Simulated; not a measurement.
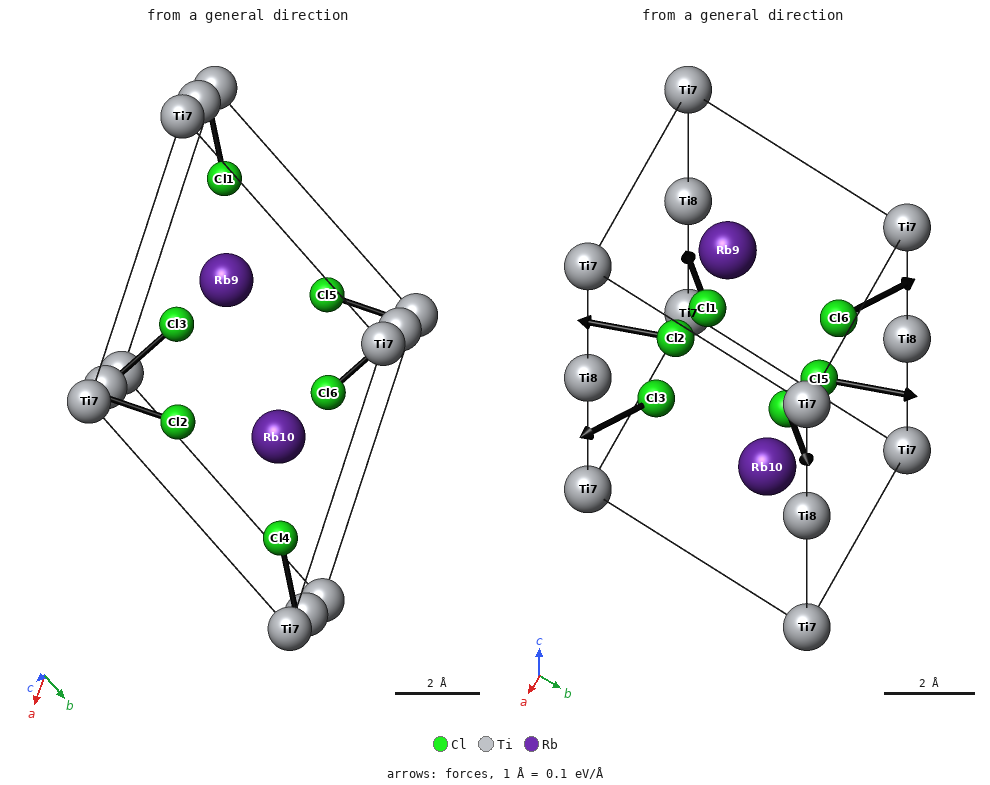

Structure drawing (spheres-only), viewed from two general directions. Atoms at the boundary of the simulation cell (the box) are drawn once for each face, edge or corner they touch. The arrows are the computed forces on the atoms.

System: RbTiCl3. Calculation details: unnamed code, DFT, PAW plane waves, r2SCAN; a basis cut at 500 eV, 6×6×6 k-mesh, Fermi-Dirac smearing of 0.1 eV, no spin polarisation.

Q: Is this an equilibrium geometry?

A: No. The atoms still feel forces of up to about 0.19 eV/Å, above a usual threshold of 0.01 to 0.03 eV/Å.

Origin: a generated cell, made by putting these elements into a known structure type (the compound may or may not exist in this form); unrelaxed. It was the input of a calculation with the program.

Timing: the run behind this (10 atoms in its input) took 2.8 min of wall time on one thread (processor not recorded). The program was a development build.
